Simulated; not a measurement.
Consider YbH2.

Input

```
crystal:
  lattice:
    - [5.871, 0.0, 0.0]
    - [0.0, 3.561, 0.0]
    - [0.0, 0.0, 6.763]
  atoms:
    - { symbol: Yb, position: [0.7416857683, 0.75, 0.1110176808] }
    - { symbol: Yb, position: [0.2583142317, 0.25, 0.8889823192] }
    - { symbol: Yb, position: [0.7583142317, 0.25, 0.6110176808] }
    - { symbol: Yb, position: [0.2416857683, 0.75, 0.3889823192] }
    - { symbol: H, position: [0.85783856, 0.75, 0.4287076884] }
    - { symbol: H, position: [0.14216144, 0.25, 0.5712923116] }
    - { symbol: H, position: [0.64216144, 0.25, 0.9287076884] }
    - { symbol: H, position: [0.35783856, 0.75, 0.0712923116] }
    - { symbol: H, position: [0.9713747269, 0.75, 0.8222727359] }
    - { symbol: H, position: [0.0286252731, 0.25, 0.1777272641] }
    - { symbol: H, position: [0.5286252731, 0.25, 0.3222727359] }
    - { symbol: H, position: [0.4713747269, 0.75, 0.6777272641] }
kpoints:
  mp_grid: { grid: [6, 9, 5] }
scf:
  occupations: { method: fermi_dirac, width: 0.05 }
hamiltonian:
  xc: pbe
  pseudopotentials: { kind: paw, frozen_core: stored }
output:
  forces: true
  stress: true
  populations: true
  efg:
    quadrupole_moments_barn: { Yb: 2.8, H: 0.00285783 }
    contact_densities: true
  write_density: true
  write_potential: true
  elf: true
  volumetric_format: npy
```

Command:

```sh
dft run input.yaml --threads 1 --pin off --max-ram 3072MiB --backend cpu --events-out ev --progress --plain --runs-dir out
```

Below, planes, directions and counts refer to the conventional cell (a = 5.87 Å, b = 3.56 Å, c = 6.76 Å, α = 90.00°, β = 90.00°, γ = 90.00°).

Space group Pnma; computed pressure about −3 GPa in this cell; computed without spin polarisation; no Hubbard U on the f states and no spin–orbit coupling.

All numbers below come from DFT, PBE, plane-wave PAW, default files, scalar-relativistic, frozen cores not responding.

What can the converged valence pseudo-density and electron localisation function tell about the bonding?

Yb–H (2.24 Å): the density is about 0.35 e/Å³ at the midpoint; the ELF climbs to about 1 towards the hydrogen (a hydride-like H with a filled shell, bound largely ionically).
Yb–H (2.37 Å): the density is about 0.25 e/Å³ at the midpoint; the ELF climbs to about 1 towards the hydrogen (an ionic contact to a hydride ion).
Yb–H (2.49 Å): the density is about 0.2 e/Å³ at the midpoint; the ELF climbs to about 1 towards the hydrogen; a hydride-like H with a filled shell, bound largely ionically.

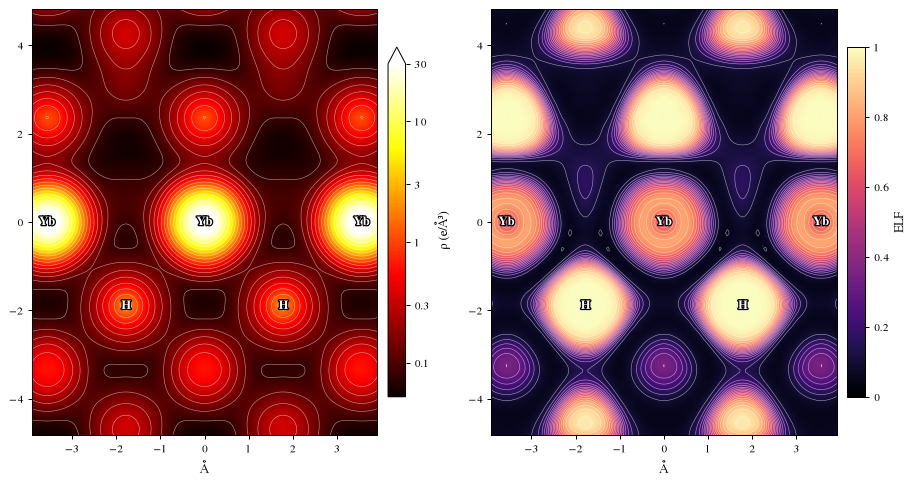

Computed valence pseudo-density and electron localisation function on the (101̄) plane of the conventional cell, in this order. Atoms just off the plane (H, 0.3 Å away) can leave unmarked features too.

Core electrons are frozen (PAW), and the valence fields are smoothed inside the atomic spheres.

The run behind this (12 atoms in its input) took 23 s on one thread of Intel Xeon Platinum 8488C (Sapphire Rapids). The host was shared, and the program was a development build.
